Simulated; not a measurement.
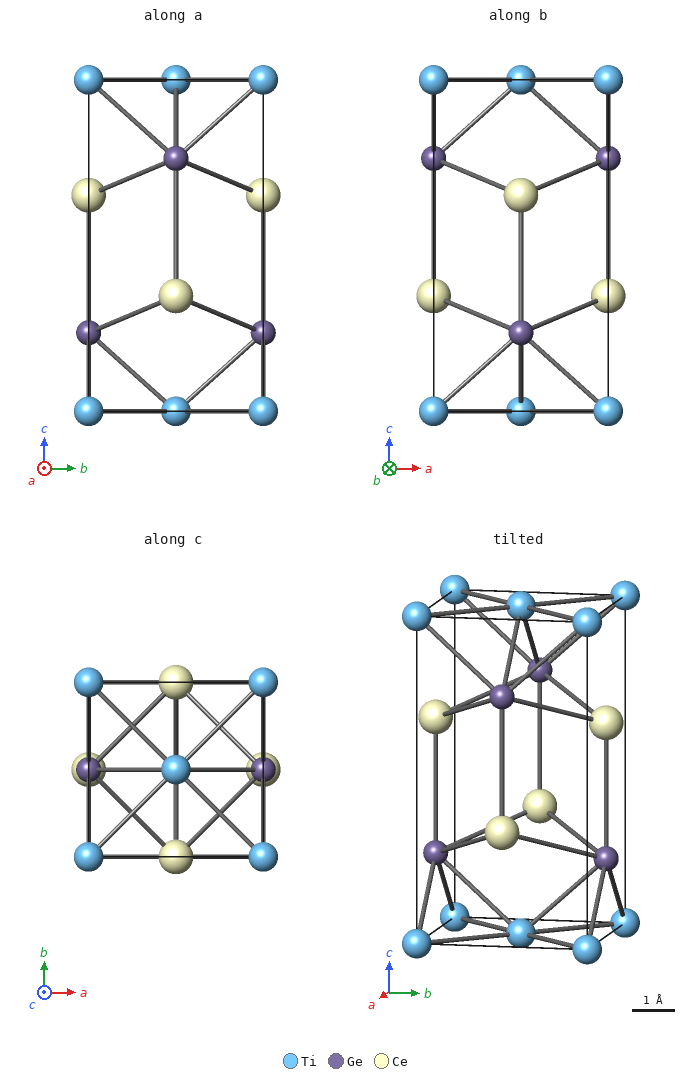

The figure gives a ball-and-stick picture of the atoms, viewed along the a axis, along the b axis, along the c axis and slightly off an axis. Lines trace the edges of the conventional unit cell.

Lattice parameters: a = 4.171 Å, b = 4.171 Å, c = 7.920 Å, α = 90.00°, β = 90.00°, γ = 90.00°.

Q: Turn the picture into a table of Wyckoff sites, with free fractional coordinates to two decimals.

A: Space group P4/nmm:1 (No. 129).
```tsv
atom	site	x	y	z
Ti	2a	0.00	0.00	0.00
Ge	2c	0.50	0.00	0.24
Ce	2c	0.50	0.00	0.65
```

Provenance: a generated cell, made by putting these elements into a known structure type (the compound may or may not exist in this form); not relaxed. It went into a calculation with the program.

Timing: the run behind this (12 atoms in its input) needed 3.6 min on 2 threads (processor not recorded). The program was a development build.
